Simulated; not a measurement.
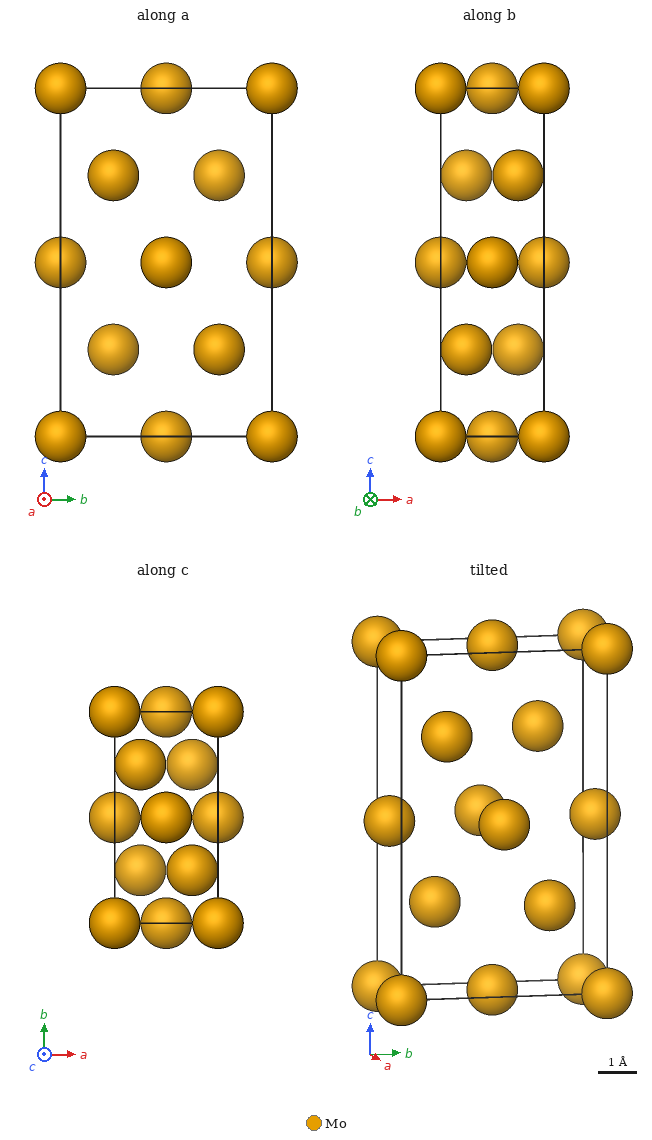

Shown here is a spheres-only view of the crystal, taken along the a axis, along the b axis, along the c axis and slightly off an axis. The lines enclose the conventional unit cell; boundary atoms appear with their images.

Lattice parameters: a = 2.7647 Å, b = 5.6534 Å, c = 9.3083 Å, α = 90.000°, β = 90.000°, γ = 90.000°.

> Transcribe the picture into a CIF in P1 with every atom of the cell.

```cif
data_structure
_symmetry_space_group_name_H-M 'P 1'
_symmetry_Int_Tables_number 1
_cell_length_a 2.7647
_cell_length_b 5.6534
_cell_length_c 9.3083
_cell_angle_alpha 90.000
_cell_angle_beta 90.000
_cell_angle_gamma 90.000
_cell_volume 145.49
loop_
_atom_site_label
_atom_site_type_symbol
_atom_site_fract_x
_atom_site_fract_y
_atom_site_fract_z
_atom_site_occupancy
Mo1 Mo 0.2500 0.2500 0.2500 1
Mo2 Mo 0.5000 0.0000 0.5000 1
Mo3 Mo 0.2500 0.7500 0.7500 1
Mo4 Mo 0.5000 0.5000 0.0000 1
Mo5 Mo 0.7500 0.2500 0.7500 1
Mo6 Mo 0.0000 0.0000 0.0000 1
Mo7 Mo 0.7500 0.7500 0.2500 1
Mo8 Mo 0.0000 0.5000 0.5000 1
```

The initial geometry was a structure type filled with this element by a generator (whether the element takes this form wasn't checked). Earlier steps of the study may have refined or changed the cell and positions. It was run through an electronic-structure code as a DFT input.

At this level of theory the cell isn't at rest (stretched, at -21 GPa), so its distances can differ from those at equilibrium, the more so the softer the solid.

Cost: the revPBE equation of state behind this (2 atoms in its input) took 9.9 s of wall time on 2 threads (processor not recorded). The program was a development build.
